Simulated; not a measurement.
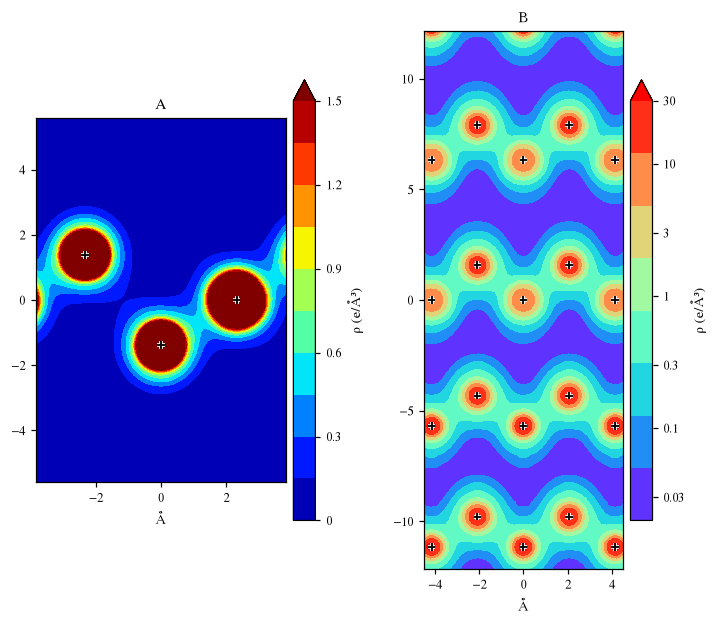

The valence charge density (pseudo) of 2 systems, each on a plane through atoms (crosses mark nuclei in the plane).

These are results of DFT PBEsol, scalar-relativistic, plane waves, PAW, not measurements.

System 1: InGaAs2, the (010) plane of the conventional cell. Space group P-4m2; a generated structure, not necessarily the stable one.

System 2: Te2Pt, the (110) plane of the calculation cell, a cut from vacuum to vacuum. 

```xyz
3
Lattice="4.0260 0.0000 0.0000 -2.0130 3.4866 0.0000 0.0000 0.0000 29.2800" Properties=species:S:1:pos:R:3 pbc="T T T"
Te    2.0130    1.1622    8.9884
Pt    0.0000    0.0000   10.3701
Te    0.0000    2.3244   11.7515
```

Match each panel to its system.

Answer. Panel A is system 2, Te2Pt: the plane holds Te and Pt. Te–Pt (2.70 Å): the density is about 0.48 e/Å³ at the midpoint. Panel B is system 1, InGaAs2: the plane holds In, Ga and As. Ga–As (2.49 Å): ρ is about 0.47 e/Å³ halfway.

Wall time of the runs: PBEsol single point (3 atoms), 7.2 s; PBEsol cell relaxation (16 atoms), 2.1 min. They ran on 8 threads of Arm Neoverse V1. Each time covers all that its run computed. The hosts were shared, and the program was a development build.
